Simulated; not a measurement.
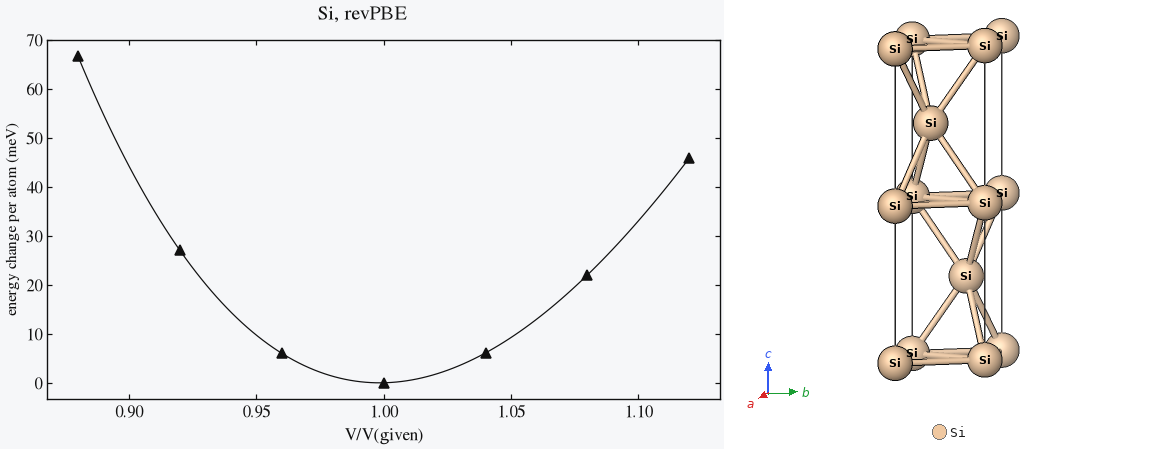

Plotted: energy change per atom against V/V(given) for Si, space group P6_3/mmc (No. 194). The conventional cell is drawn beside the plot.

Cell as given: a = 2.728 Å, b = 2.728 Å, c = 9.048 Å, α = 90.00°, β = 90.00°, γ = 120.00°; 4 atoms.

Computed with an electronic-structure code: plane-wave DFT, scalar-relativistic PAW made under PBE with cores redone for the functional, no dispersion; the given relaxed cell is scaled uniformly, energy at zero smearing counts from the unscaled cell, pressure at the given Fermi-Dirac smearing is positive in compression. Level: revPBE, no spin polarisation.

```csv
setting,value
wave cutoff,420 eV
smearing width,0.1 eV
k mesh,15×15×4
```

V(given) is 14.57 Å³/atom.

This calculation gives: equilibrium volume 14.55 Å³/atom and bulk modulus 83.5 GPa.

Now the level changes from revPBE to PBEsol, each curve being scaled from that level's own relaxed cell. What happens?

The equilibrium volume falls from 14.55 to 14.01 Å³/atom (−3.7 %) and the bulk modulus rises from 83.5 to 93.6 GPa (+12 %).

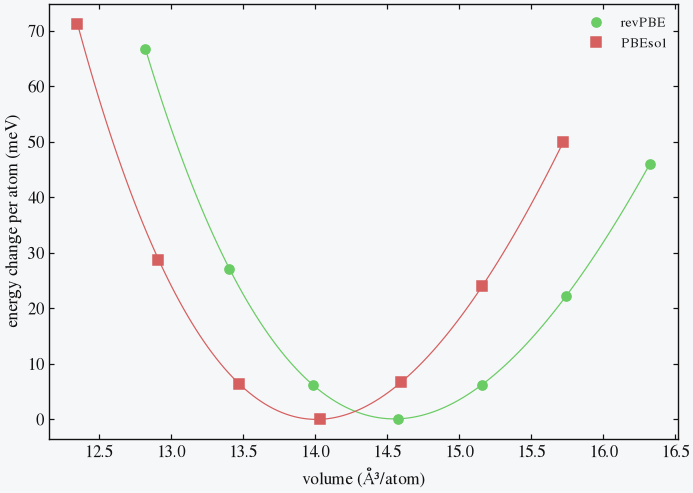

The two results together.

V0 and the bulk modulus come from third-order Birch–Murnaghan fits.

Wall-clock times with 4 atoms in the input: revPBE equation of state (7 runs), 1.7 to 2.4 s each on 2 threads of Arm Neoverse V2; PBEsol equation of state (7 runs), 3 to 5.9 s each on 2 threads of Arm Neoverse N1. Each time covers all that its run computed. The hosts were shared, so the times are rough. The program was a development build.
